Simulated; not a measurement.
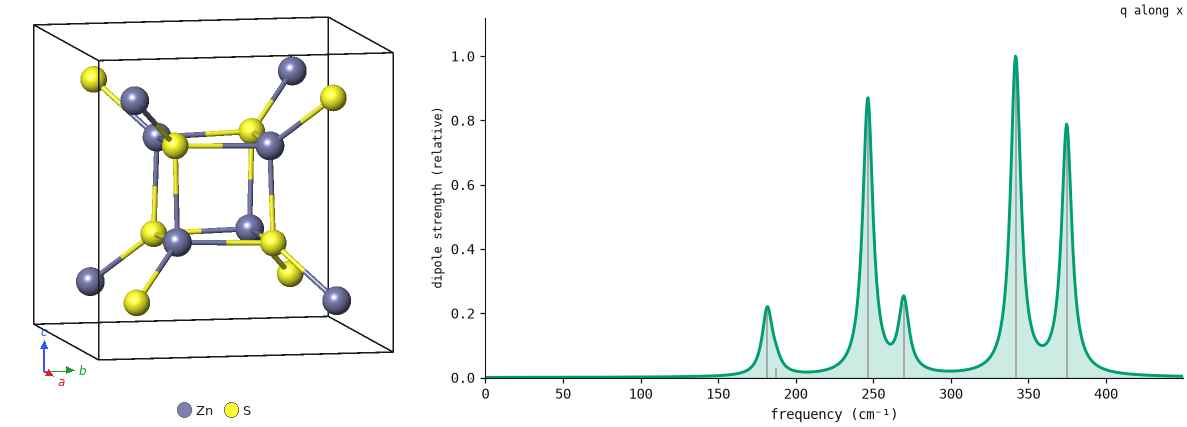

The plot gives the computed polar optical modes, transverse and longitudinal, approaching the zone centre along x for ZnS, space group I-43m (No. 217) (cell built by us, not taken from a database). Lines are broadened by Lorentzians of 8 cm⁻¹ full width; the spectrum is scaled to its strongest line. The conventional cell is drawn beside the plot.

Starting cell:
```yaml
crystal:
  lattice:
    - [-3.71522, 3.71522, 3.71522]
    - [3.71522, -3.71522, 3.71522]
    - [3.71522, 3.71522, -3.71522]
  atoms:
    - { symbol: Zn, position: [0.31423, 0.31423, 0.31423] }
    - { symbol: Zn, position: [0.00000, 0.00000, 0.68577] }
    - { symbol: Zn, position: [0.00000, 0.68577, 0.00000] }
    - { symbol: Zn, position: [0.68577, 0.00000, 0.00000] }
    - { symbol: S, position: [0.66709, 0.66709, 0.66709] }
    - { symbol: S, position: [0.00000, 0.00000, 0.33291] }
    - { symbol: S, position: [0.00000, 0.33291, 0.00000] }
    - { symbol: S, position: [0.33291, 0.00000, 0.00000] }
```

Method: optical phonons of an insulator on the approach to the zone centre along x, y and z with the field of polar modes, imaginary frequencies are negative; plane waves with PAW datasets. Level: PBE, no spin polarisation.

```csv
setting,value
wave cutoff,420 eV
k mesh,6×6×6
occupations,fixed
pressure,0 GPa
```

> Which of the stronger lines are transverse and which longitudinal?

The transverse (TO, twofold) lines lie at 181.7, 246.5 and 341.8 and the longitudinal (LO) ones at 187.2, 269.7 and 374.7 cm⁻¹, the same along x, y and z by the cubic symmetry.

Limits of the calculation: response not fully shown to be converged on the k mesh.

The PBE phonon run behind this needed 11 min on one thread of Arm Neoverse V2, with a peak memory of 2.3 GiB. Launch command: `dft run input.yaml --threads 1 --pin off --max-ram 2560MiB --backend cpu --events-out ev --progress --plain --runs-dir out`. The host was shared with other jobs. The program was a development build.
